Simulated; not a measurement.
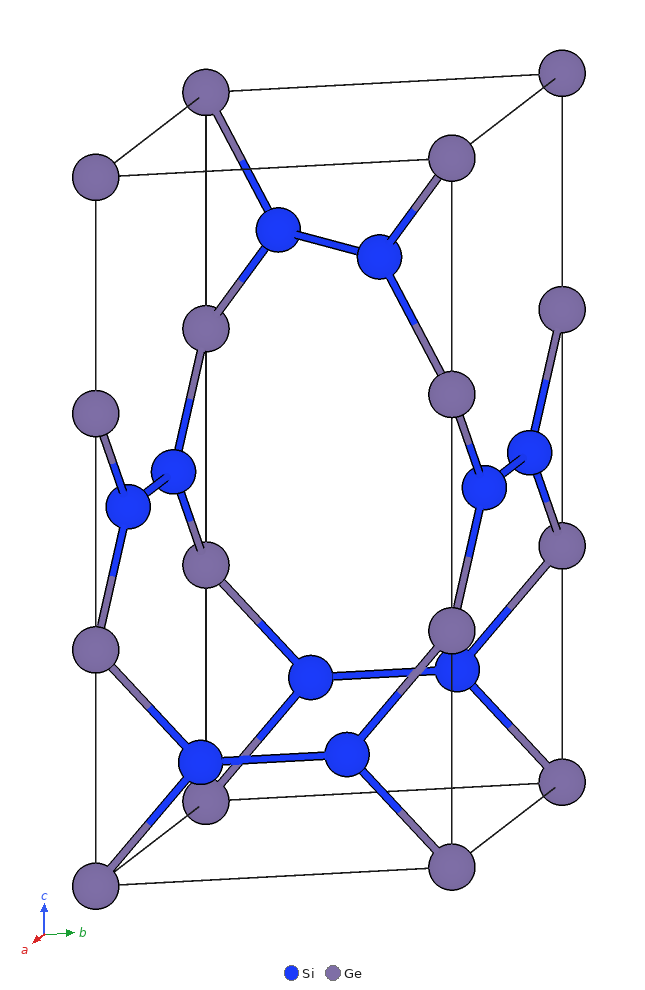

Ball-and-stick drawing of the structure, looking slightly off an axis. The outline marks the conventional unit cell. Cell: a = 5.39 Å, b = 5.39 Å, c = 10.81 Å, α = 90.00°, β = 90.00°, γ = 120.00°.

It goes back to a structure type filled with these elements by a generator (whether the compound takes this form wasn't checked). Earlier steps of the study may have refined or changed the cell and positions. A calculation with the program used it as input.

Q: Characterise what is shown.

A: Its composition is Si$_{2}$Ge. Space group: P6_222 (No. 180). Lattice: primitive hexagonal. Atoms per cell: 9 (6 Si, 3 Ge). The Si atoms are each bonded to two Ge and one Si (about 2.4 Å to Ge, 2.2 Å to Si). Each Ge has four Si at about 2.4 Å. The bonds build a three-dimensional framework.

Computational set-up: DFT PBE, scalar-relativistic, plane waves, PAW, plane-wave cutoff 420 eV, Brillouin-zone sampling on a 12×12×4 mesh, Gaussian smearing of 0.1 eV, no spin polarisation.

Q: What is the electronic character?

A: No gap: in this calculation bands cross the Fermi level.

Q: Give the Bader charge of each element.

A: Si +0.08 e; Ge -0.16 e.

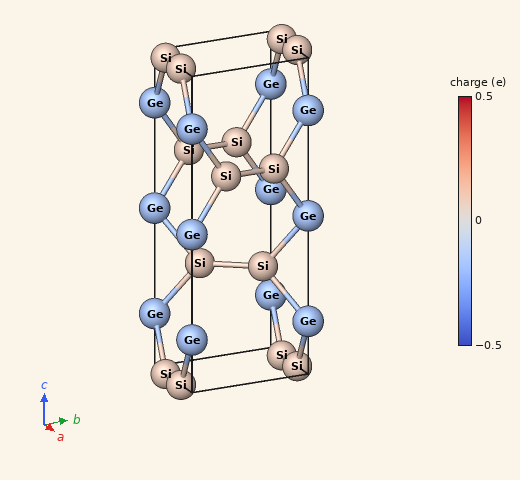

The atoms coloured by those charges. The run's cell of 9 atoms is drawn, so axes and origin can differ from the first picture.

Q: Do the forces and the stress vanish for this geometry?

A: Yes. All forces vanish to within 0.01 eV/Å. The pressure is 0.0 GPa, close to zero.

The PBE single point behind this (9 atoms in its input) took 7.3 min of wall time on one thread of Arm Neoverse V1, with a peak memory of 1.3 GiB. The command was `dft run input.yaml --threads 1 --pin off --max-ram 2560MiB --backend cpu --events-out ev --progress --plain --runs-dir out`. The host was shared, so the time is rough. The program was a development build.
